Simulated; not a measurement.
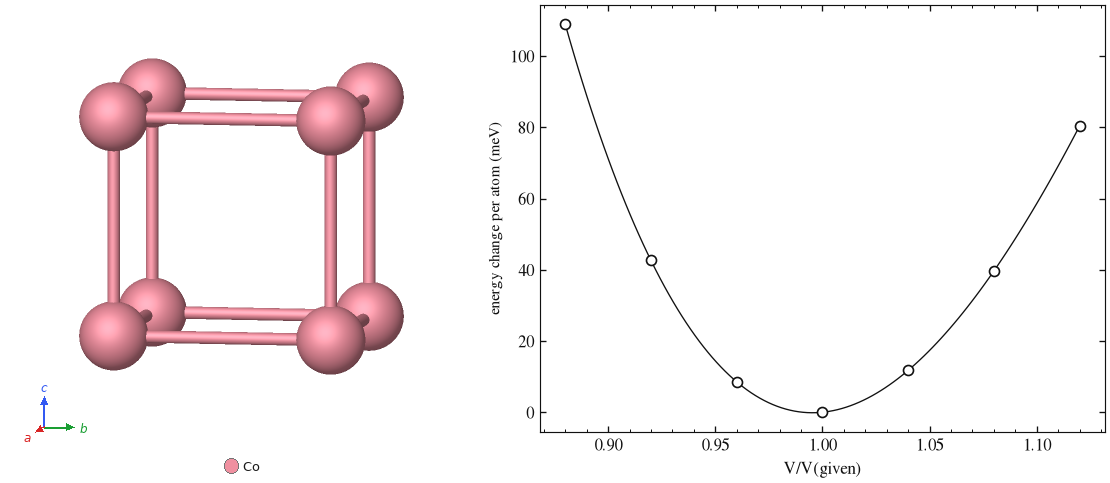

The plot gives the computed energy change per atom against V/V(given) for Co, space group Pm-3m (No. 221). The conventional cell is drawn beside the plot.

Structure:
```xyz
1
Lattice="2.3058 0.0000 0.0000 0.0000 2.3058 0.0000 0.0000 0.0000 2.3058" Properties=species:S:1:pos:R:3 pbc="T T T"
Co    0.0000    0.0000    0.0000
```

Calculation: plane-wave DFT, scalar-relativistic PAW made under PBE with cores redone for the functional, no dispersion; the given relaxed cell is scaled uniformly, energy at zero smearing counts from the unscaled cell, pressure at the given Fermi-Dirac smearing is positive in compression. Level: RPBE, no spin polarisation.

```csv
setting,value
wave cutoff,420 eV
smearing width,0.1 eV
k mesh,15×15×15
```

V(given) is 12.26 Å³/atom.

From this curve and the settings, what does the calculation give for the pressure at the same points?

The pressure falls from 28.63 GPa at V/V(given) 0.88 to −14.23 GPa at 1.12, and changes sign near 1.00.

| V/V(given) | pressure (GPa) |
| --- | --- |
| 0.88 | 28.63 |
| 0.92 | 16.86 |
| 0.96 | 7.51 |
| 1.00 | 0.08 |
| 1.04 | −5.83 |
| 1.08 | −10.52 |
| 1.12 | −14.23 |

Limits of the calculation: held non-magnetic: a magnetic state may lie lower.

Cost: 7 timed runs behind this (RPBE equation of state) took 0.76 to 1.1 s of wall time each (median 0.77 s), on 2 threads (processor not recorded). The program was a development build.
